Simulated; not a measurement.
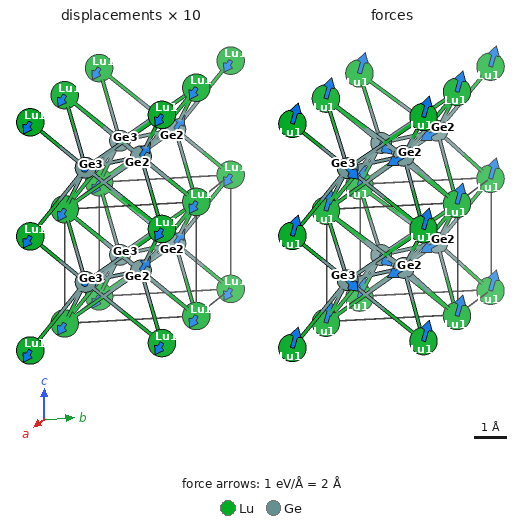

Left: a crystal of LuGe2 (built on the AlB2 type), with blue arrows for the displacements applied to it (without the part that the change of the cell carries along). Right: the displaced structure with the computed forces. Besides, the cell is strained by +0.9 % roughly along [3 2 2], −0.4 % along [0 2 −1], −2.5 % along [2 0 −3] (volume −2.0 %). Style: ball-and-stick. Shown: the cell of the calculation, repeated 2 × 1 × 2 with one cell outlined, slightly off an axis.

These are results of DFT PBE, scalar-relativistic, plane waves, PAW, not measurements. Settings: plane-wave cutoff 420 eV; k-point mesh 10 × 10 × 8; occupations gaussian; smearing width 0.05 eV; no spin polarisation.

Q: Describe the distortion and the response.

A: Atoms are displaced by up to 0.06 Å (root mean square over those that move 0.05 Å) relative to the cell: Ge2 0.06 Å roughly along [0 1 2], Lu1 0.05 Å along [1 −1 −2]. No relaxation follows. Among the bonded contacts that change: Ge–Lu 3.160 → 3.003 to 3.244 Å, Ge–Ge 2.541 → 2.498 to 2.576 Å. The space group (tolerance 0.01 Å) goes from P6/mmm (No. 191) to P1 (No. 1). Energy change: +9.8 meV per atom. Pressure: 0.0 GPa before, 1.6 GPa after. The principal stresses (compression positive) are 2.6 GPa roughly along [−1 0 3], 1.6 GPa roughly along [1 3 −1], 0.6 GPa along [3 1 1]. The largest force is 0.37 eV/Å, on Lu1, roughly along [−1 1 3]. The forces mostly point back along the displacements (cosine −0.84). Both are metals.

Wall times with 3 atoms in the input: PBE single point, 44 s; PBE cell relaxation, 45 s. They ran on 2 threads of Arm Neoverse V2. Launch command: `dft run input.yaml --threads 2 --pin off --max-ram 2662MiB --backend cpu --events-out ev --progress --plain --runs-dir out`. The times give a sense of scale, and aren't a controlled comparison. The hosts were shared, so the times are rough. The program was a development build.
